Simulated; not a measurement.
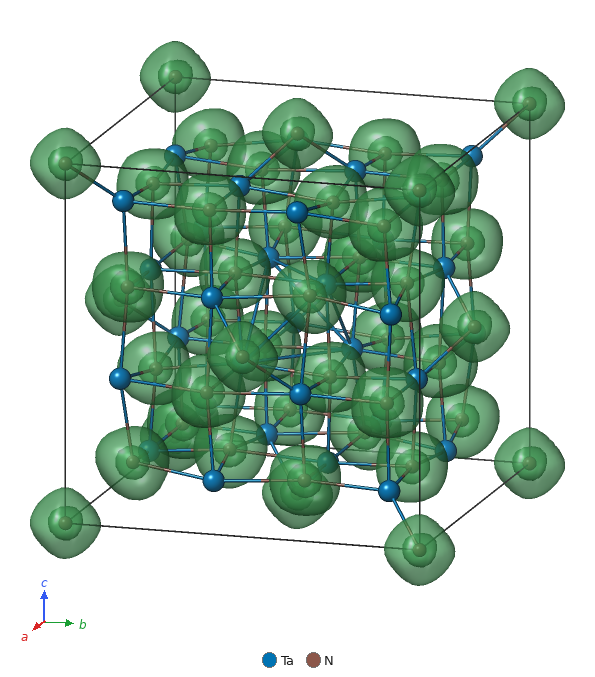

The picture shows: Ta8N9. Isosurface of the ELF at 0.65 (green), seen slightly off an axis. Core shells and regions of very low density are left out. Sticks mark near contacts.

Space group F-43m; a generated structure, not necessarily the stable one; computed without spin polarisation.

The calculation used an electronic-structure code, DFT LDA, scalar-relativistic, plane waves, PAW.

Core electrons are frozen (PAW), and the valence fields are smoothed inside the atomic spheres.

Ta8N9, 68 atoms, a = 8.88 Å, b = 8.88 Å, c = 8.88 Å, α = 90.00°, β = 90.00°, γ = 90.00°.

Q: What do the ELF domains correspond to?

A: The ELF exceeds this value in 36 regions wrapped around N (the valence shell of each), counted in one cell of 68 atoms. Any copies at cell faces, edges or corners count once. Along the contacts the grid gives the following. Ta–N (1.92 Å): the ELF peaks at about 0.85 in the valence shell of N, 0.6 Å from its nucleus, and is about 0.40 at the midpoint. Ta–Ta (2.96 Å): the ELF is about 0.30 at the midpoint (no localised pair shows between them).

Q: Metal or insulator at this level of theory?

A: It has no gap at the Fermi level in this calculation; for some compounds with open d or f shells that is a failure of the functional, or of the magnetic order tried, and not a property.

Time and hardware: the LDA cell relaxation behind this (17 atoms in its input) needed 2.1 min of wall time on 8 threads of AMD EPYC 9R14 (Zen 4), with a peak memory of 1.6 GiB. The command was `dft run input.yaml --threads 8 --pin off --max-ram 24576MiB --backend cpu --events-out ev --progress --plain --runs-dir out`. The host was shared, and the program was a development build.
